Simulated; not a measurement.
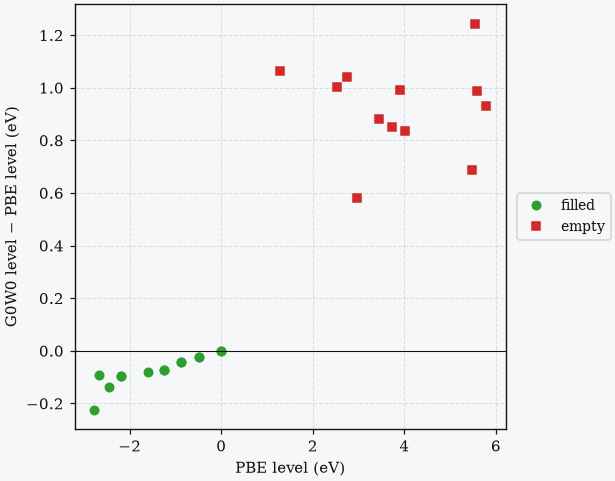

Change of each level from PBE to G0W0 against its PBE energy, both sets counted from their own valence top.

System: zincblende ZnSe, space group F-43m (No. 216), 2 atoms in the primitive cell, relaxed with r2SCAN; cubic a = 5.665 Å. Starting point: PBE, built-in PAW set, no spin polarisation, no spin-orbit coupling, 4×4×4 k mesh, 420 eV cutoff, fixed occupations. Many-body step: G0W0 with empty bands 73, screening cutoff 80 eV and frequency treatment contour deformation.

### By how much does the gap open?

Over the k points that were corrected, the smallest gap goes from 1.28 eV in PBE (direct at Γ) to 2.34 eV in G0W0 (direct at Γ), a change of +1.06 eV (+83 %).

### Is the valence band stretched or squeezed?

Down to 2.8 eV under the top, the filled levels drop by about 0.05 eV more for each eV of depth, so the valence band is stretched by about 5 %.

### What are the quasiparticle weights at the band edges?

The quasiparticle weight (renormalisation factor) lies between 0.73 and 0.78 for the top filled and first empty levels.

| k point | PBE direct gap (eV) | G0W0 direct gap (eV) |
| --- | --- | --- |
| Γ | 1.28 | 2.34 |
| L | 3.40 | 4.45 |
| X | 5.16 | 5.84 |

The k mesh is coarse (spacing up to 0.48 Å⁻¹), so the values aren't converged. The filled d shell of Zn makes such GW gaps lie low. Spin-orbit coupling is left out, which matters for Se. Bands, cutoffs and mesh are finite, so these values aren't at the basis limit.

The run behind this (2 atoms in its input) took 6.5 s on 2 threads of Arm Neoverse V2, with a peak memory of 0.31 GiB. Command: `dft run input.yaml --threads 2 --pin off --max-ram 3686MiB --backend cpu --events-out ev --progress --plain --runs-dir out`. The host was shared with other jobs. The program was a development build.
